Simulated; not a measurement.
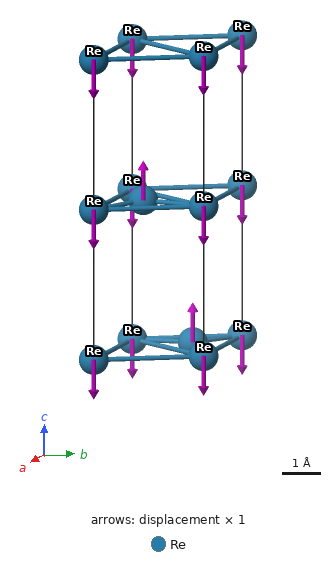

This is a relaxation of a crystal of Re (built on the C_186 type) (coarse preliminary run). The starting structure is drawn; purple arrows show the displacements (the part carried along by the change of the cell is left out), at their true length.

The picture is a ball-and-stick view of the cell of the calculation, seen slightly off an axis.

Case: C type (P6_3mc, No. 186).

These are results of DFT PBE, scalar-relativistic, plane waves, PAW, not measurements. Settings: plane-wave cutoff 420 eV; k-point mesh 6 × 6 × 2; occupations gaussian; smearing width 0.1 eV; no spin polarisation; cell and atoms relaxed; force threshold 0.04 eV/Å; at most 70 steps.

Describe the change and its energy.

Over 18 accepted moves (19 points after the start) the energy falls by 19106 meV per atom. The largest force component goes from 7.4 to 0.0059 eV/Å. The pressure goes from 489.61 to −0.14 GPa. At 1 point the geometry stayed and the basis and grid were re-selected for the new cell (energy shift of 0.5 meV per atom at most each time). The largest moves relative to the cell, 1.09 Å, are those of Re atoms. The drawn cell changes as follows: a = b 3.004 → 2.781 Å (−7.4 %), c 8.259 → 8.936 Å (+8.2 %); the volume changes by −7.3 %. Near-neighbour distances that change, for instance: Re–Re 4.441 → 2.752 Å, Re–Re 1.735 → 2.751 Å, Re–Re 3.004 → 2.781 Å. New near contacts form: Re–Re (4.44 → 2.75 Å). The space group (tolerance 0.01 Å) goes from P6_3mc (No. 186) to P6_3/mmc (No. 194).

Limits of the set-up: the k-point mesh may be coarse for a cell with partly filled bands.

Cost: the PBE cell relaxation behind this (4 atoms in its input) took 29 s on one thread (processor not recorded). The program was a development build.
